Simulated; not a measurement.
**Band-structure calculation, with input and output: InGa3P4 (part 2 of 2)**

The same run, continued: InGa3P4 (P-4m2, 8 atoms in the cell); DFT, PBE0, plane waves, PAW, no spin polarisation; cutoff 420 eV, 4×4×2 k-mesh, fixed occupations. The structure was built on a prototype by a generator; it need not be a known phase. The geometry comes from this level: r2SCAN.

Geometry of the input (Å; fractional positions):
```
3.9273  0.0000  0.0000
0.0000  3.9273  0.0000
0.0000  0.0000  11.1772
Ga 0.0000  0.0000  0.7600
P  0.0000  0.5000  0.8801
Ga 0.5000  0.5000  0.0000
P  0.5000  0.0000  0.1199
Ga 0.0000  0.0000  0.2400
P  0.0000  0.5000  0.3587
In 0.5000  0.5000  0.5000
P  0.5000  0.0000  0.6413
```

```
hybrid outer 3: dexx = +2.955e-9 eV, tail = 2.86e-9 eV, Δε = 1.16e-4 eV (about 3.00e-5 eV left of the loop's levels), ΔF = 8.71e-5 eV/Å (tail 2.36e-4)
NSCF: frozen V_eff on 6 k-points
hybrid SCF converged: 3 outer / 18 inner (+5 warm-up), last move |dexx| = 2.95e-9 eV, tail = 2.86e-9 eV
Stability not checked: this state was not tested for a lower state beside it, because the functional holds exact exchange (a hybrid, or Hartree-Fock), whose exchange loop this test does not read (fock_operator; see scf.lower_state_search)
Free energy (F): -19980.172972 eV
Frozen-core exchange: fock
Harris-Foulkes:  -19980.172972 eV  (|F-HF|=1.60e-10)
Internal energy: -19980.172972 eV  (E = F + TS)
E sigma→0 (E₀):  -19980.172972 eV
Fermi energy:    6.299551 eV
--- Per-component energies (eV) ---
  E_band       = -399.461828
  E_kinetic    = 869.503364
  E_local      = -8081.893950  (includes V_loc(G=0)·N_el)
  E_nonlocal   = 1782.504999
  E_hartree    = 3655.383192
  E_xc         = -514.389647
  E_vxc        = -398.875469  (∫ρ·V_xc dr)
  E_exx        = -238.935579  (= α·E_x^exact, valence–valence)
  E_paw        = -12330.932384  (= ΣΔE_a)
  E_vpaw       = -1403.594263  (= ΣTr[D̂ρ^β])
  E_aug_tail   = -0.000311  (compensation charges beyond the density's cutoff)
  E_ewald      = -5121.834829
  E_core_change = 0.422172  (= ΣΔE_core)
  E_smearing   = -0.000000  (= −TS)
  E_closure    = 0.000001  (closes the sum)
  Σ components = -19980.172972   (vs F -19980.172972, Δ=0.00e0)
--- Forces (eV/Å), atoms counted from 1 ---
  atom   1  Ga    -0.00000000     0.00000000     0.00077811
  atom   2  P      0.00000000     0.00000000    -0.00220784
  atom   3  Ga    -0.00000000     0.00000000     0.00000000
  atom   4  P     -0.00000000     0.00000000     0.00220784
  atom   5  Ga    -0.00000000     0.00000000    -0.00077811
  atom   6  P     -0.00000000     0.00000000     0.07193618
  atom   7  In     0.00000000     0.00000000     0.00000000
  atom   8  P      0.00000000     0.00000000    -0.07193618
  max |Σ_I F_I| component: 3.88e-25 eV/Å
--- Stress (GPa, compression-positive) ---
        0.470424       0.000000      -0.000000
        0.000000       0.470424       0.000000
       -0.000000       0.000000      -0.223346
  P = ⅓ Tr σ = 0.2392 GPa (2.392 kbar)
--- Band table (eV; the first three rows and the last of 12) ---
  k-point 0: bands = ["-11.0243", "-11.0046", "-10.9564", "-10.9528", "-10.9528", "-10.9404", "-10.9404", "-10.9050", "-10.9050", "-10.8948", "-10.8895", "-10.8617", "-10.8553", "-10.8534", "-10.8272", "-9.8635", "-9.6756", "-9.6756", "-9.5847", "-9.5598", "-7.3391", "-6.3462", "-6.0723", "-4.2768", "-0.8724", "2.3338", "2.3446", "3.3144", "3.3144", "4.2830", "4.2830", "4.7138", "4.7138", "6.2172", "6.2996", "6.2996", "9.1637", "9.2050", "9.4338", "10.0011", "10.1167", "11.2699"]
  k-point 1: bands = ["-11.0241", "-11.0048", "-10.9564", "-10.9526", "-10.9526", "-10.9407", "-10.9407", "-10.9049", "-10.9049", "-10.8945", "-10.8899", "-10.8616", "-10.8553", "-10.8535", "-10.8271", "-9.8637", "-9.6756", "-9.6756", "-9.5846", "-9.5598", "-7.1838", "-6.8868", "-5.1327", "-4.9775", "0.2186", "0.2543", "3.4468", "3.4468", "3.8301", "3.8301", "4.5965", "4.6794", "5.4443", "5.4443", "5.8194", "5.8194", "9.2292", "9.2836", "10.0139", "10.2509", "10.7528", "10.7811"]
  k-point 2: bands = ["-11.0125", "-10.9990", "-10.9729", "-10.9610", "-10.9479", "-10.9406", "-10.9333", "-10.9146", "-10.9114", "-10.8855", "-10.8822", "-10.8592", "-10.8567", "-10.8558", "-10.8316", "-9.8315", "-9.7260", "-9.6730", "-9.5750", "-9.5686", "-6.7938", "-5.8942", "-5.6428", "-4.3111", "-0.6573", "0.6141", "0.8309", "2.1222", "3.3811", "3.7653", "4.4692", "4.5486", "4.5678", "4.9601", "4.9645", "6.0418", "9.7754", "10.2039", "10.4850", "10.8262", "11.8353", "12.2256"]
  k-point 11: bands = ["-11.0293", "-11.0293", "-10.9900", "-10.9900", "-10.9092", "-10.9079", "-10.9057", "-10.9057", "-10.8867", "-10.8821", "-10.8768", "-10.8722", "-10.8704", "-10.8449", "-10.8414", "-9.7974", "-9.7974", "-9.6320", "-9.6063", "-9.5335", "-4.3673", "-4.3673", "-4.0922", "-4.0922", "-1.0935", "-1.0460", "-1.0068", "0.1779", "2.7581", "2.8981", "2.9378", "2.9378", "3.0401", "3.0504", "3.0926", "3.0926", "10.2822", "10.2822", "10.4371", "10.4371", "10.5729", "10.6469"]
```

**File bands.tsv**
```
# k_distance	band_0	band_1	band_2	band_3	band_4	band_5	band_6	band_7	band_8	band_9	band_10	band_11	band_12	band_13	band_14	band_15	band_16	band_17	band_18	band_19	band_20	band_21	band_22	band_23	band_24	band_25	band_26	band_27	band_28	band_29	band_30	band_31	band_32	band_33	band_34	band_35	band_36	band_37	band_38	band_39	band_40	band_41
# fermi_ev = 6.299551
# lock_threshold_ev = 1e-6
# [0, 0, 0] at k_distance = 0.000000
# [0, 0.5, 0] at k_distance = 0.799938
# [0.5, 0.5, 0] at k_distance = 1.599876
# [0, 0, 0.5] at k_distance = 2.765553
# [0, 0.5, 0.5] at k_distance = 3.565491
# [0.5, 0.5, 0.5] at k_distance = 4.365429
# levels_relative_to = fermi_ev
# free_energy_ev = -19980.172972
# largest_residual_norms_ev = 6.904e-4 8.561e-4 1.214e-3 1.205e-3 1.266e-3 1.121e-3 1.022e-3 1.292e-3 1.348e-3 9.873e-4 1.025e-3 1.041e-3 1.455e-3 1.247e-3 1.432e-3 3.395e-4 2.693e-4 3.071e-4 2.597e-4 2.645e-4 2.764e-4 2.723e-4 2.489e-4 2.377e-4 4.772e-4 5.325e-4 7.495e-4 7.728e-4 9.085e-4 1.329e-3 1.339e-3 5.559e-4 1.478e-3 8.201e-4 5.731e-4 6.564e-4 1.138e-3 7.777e-4 1.123e-3 1.149e-3 1.337e-3 1.850e-3
0.000000	-17.323858	-17.304112	-17.255930	-17.252314	-17.252314	-17.239901	-17.239901	-17.204544	-17.204544	-17.194377	-17.189009	-17.161248	-17.154803	-17.152989	-17.126721	-16.163071	-15.975106	-15.975106	-15.884270	-15.859361	-13.638604	-12.645764	-12.371886	-10.576324	-7.171939	-3.965794	-3.954962	-2.985150	-2.985150	-2.016541	-2.016541	-1.585776	-1.585776	-0.082356	0.000000	0.000000	2.864179	2.905492	3.134211	3.701553	3.817124	4.970329
0.799938	-17.304123	-17.298257	-17.291237	-17.266248	-17.243186	-17.237592	-17.226245	-17.219689	-17.217458	-17.175351	-17.173072	-17.163057	-17.157449	-17.149527	-17.135378	-16.122422	-16.052159	-15.969846	-15.889723	-15.848363	-11.753342	-11.735498	-11.461490	-11.333595	-7.163950	-7.044300	-5.921959	-5.585247	-3.685973	-3.513027	-1.509005	-1.488343	-1.438611	-1.226873	-1.206900	-0.694875	2.858244	3.062566	4.356436	4.902930	5.973317	6.264975
1.599876	-17.329045	-17.329045	-17.289144	-17.289144	-17.208730	-17.207464	-17.205498	-17.205498	-17.186115	-17.182027	-17.176789	-17.171527	-17.169389	-17.144556	-17.141048	-16.096946	-16.096946	-15.931523	-15.905821	-15.833058	-10.673550	-10.673550	-10.383673	-10.383673	-7.437962	-7.353169	-7.253126	-6.081855	-3.839164	-3.780058	-3.631806	-3.631806	-2.980662	-2.874384	-2.874384	-2.761784	2.927044	2.927044	3.192540	3.402360	6.049725	6.049725
2.765553	-17.323698	-17.304338	-17.255910	-17.252126	-17.252126	-17.240261	-17.240261	-17.204443	-17.204443	-17.194035	-17.189434	-17.161191	-17.154803	-17.153003	-17.126699	-16.163281	-15.975122	-15.975122	-15.884160	-15.859363	-13.483322	-13.186318	-11.432245	-11.277056	-6.080915	-6.045224	-2.852712	-2.852712	-2.469465	-2.469465	-1.703071	-1.620171	-0.855291	-0.855291	-0.480107	-0.480107	2.929661	2.984003	3.714324	3.951352	4.453228	4.481558
3.565491	-17.303984	-17.298265	-17.291378	-17.266250	-17.243038	-17.237733	-17.226230	-17.219664	-17.217472	-17.175254	-17.173167	-17.163259	-17.157276	-17.149511	-17.135376	-16.122450	-16.052165	-15.969848	-15.889723	-15.848348	-11.722862	-11.721263	-11.500287	-11.354880	-6.746317	-6.715796	-6.558048	-6.215351	-2.528799	-2.420669	-2.312023	-2.278881	-1.494971	-1.485977	-1.453163	-0.698906	3.799998	3.835234	3.929388	4.385195	5.686210	6.140424
4.365429	-17.328807	-17.328807	-17.289583	-17.289583	-17.208727	-17.207440	-17.205276	-17.205276	-17.186222	-17.181676	-17.176345	-17.171772	-17.169917	-17.144436	-17.140987	-16.096974	-16.096974	-15.931506	-15.905808	-15.833062	-10.666874	-10.666874	-10.391710	-10.391710	-7.393059	-7.345522	-7.306338	-6.121641	-3.541434	-3.401482	-3.361754	-3.361754	-3.259419	-3.249114	-3.206927	-3.206927	3.982677	3.982677	4.137569	4.137569	4.273389	4.347310
```

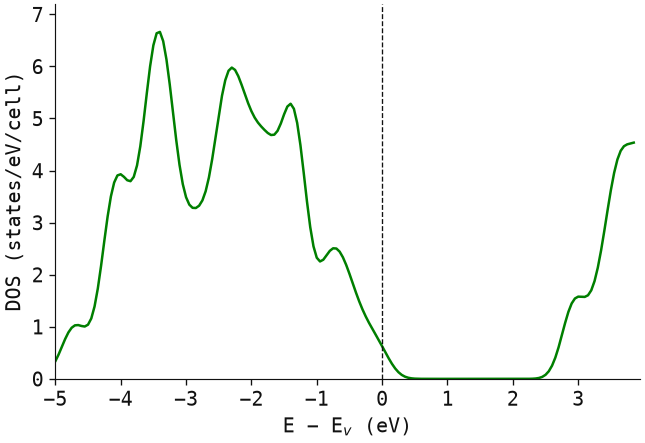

Fig. 1: Density of states (the curve is built from the levels of the k mesh with Gaussians 0.4 eV wide, which also blur the band edges), with energies from the valence-band top. There is a gap of 2.86 eV on the k-point mesh. Small ripples come from the finite k-point mesh.

**Key numbers**

| quantity | value |
| --- | --- |
| outcome | converged |
| space group (tolerance 0.01 Å) | P-4m2 (115) |
| electrons treated | 72 |
| free energy | −19980.1730 eV |
| Fermi energy | 6.300 eV |
| gap on the k-point mesh | 2.86 eV |
| pressure | 0.24 GPa |
| largest force (length of the vector) | 0.072 eV/Å |
| wall time | 1.8 min (CPU time 6.6 min) |
| peak memory | 2.5 GiB |

Warnings of the run: the exchange loop's threshold is looser than advised for the stress; the SCF threshold is looser than advised for the printed stress.

Hardware used: 4 threads of Arm Neoverse V1. The host was shared, and the program was a development build.
